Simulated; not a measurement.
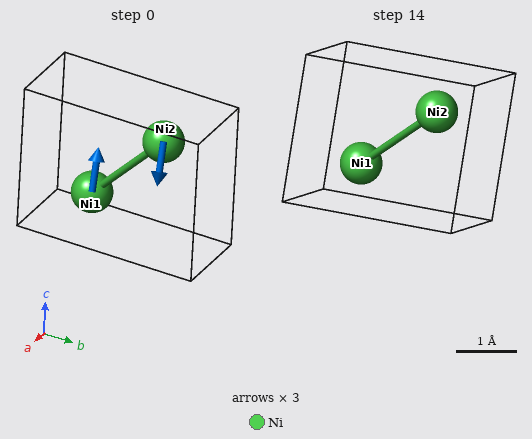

The structure of a crystal of Ni (built on the Bi_12 type) (coarse preliminary run) before (left) and after (right) a relaxation, at one scale. The blue arrows give the displacements (the part carried along by the change of the cell is left out), 3 times their true length.

The picture is a ball-and-stick view of the cell of the calculation, seen slightly off an axis.

Case: Bi type (C2/m, No. 12).

Level of theory: DFT PBE, scalar-relativistic, plane waves, PAW. (plane-wave cutoff 420 eV; k-point mesh 6 × 6 × 8; occupations gaussian; smearing width 0.1 eV; collinear spin; cell and atoms relaxed; force threshold 0.04 eV/Å; at most 70 steps)

What changed between the two?

The energy falls by 0.854 eV per cell of the calculation in 12 accepted moves (14 points after the start). Largest force component: 0.6 eV/Å at the start, under 0.0001 eV/Å at the end. The pressure goes from 21.84 to 0.00 GPa. The SCF was repeated twice at an unchanged geometry on a basis and grid sized afresh for the cell, which shifted the energy by 68.5 meV per cell of the calculation at most. The largest moves relative to the cell, 0.26 Å, are those of Ni1 and Ni2. Ni1 goes along +c. The drawn cell changes as follows: a = b 3.159 → 2.954 Å (−6.5 %), c 2.305 → 2.525 Å (+9.6 %), α 104.9° → 90.0°, β 104.9° → 90.0°, γ 85.0° → 90.0°; the volume changes by +2.6 %. Near-neighbour distances that change, for instance: Ni1–Ni2 3.282 → 2.441 Å, Ni1–Ni2 (another image) 2.681 → 2.441 Å, Ni1–Ni2 (another image) 2.203 → 2.440 Å, Ni1–Ni1 2.305 → 2.525 Å. New near contacts form: Ni1–Ni2 (3.28 → 2.44 Å). The space group (tolerance 0.01 Å) goes from C2/m (No. 12) to I4/mmm (No. 139).

Run time: the PBE cell relaxation behind this (2 atoms in its input) took 1.9 min of wall time on one thread (processor not recorded). The program was a development build.
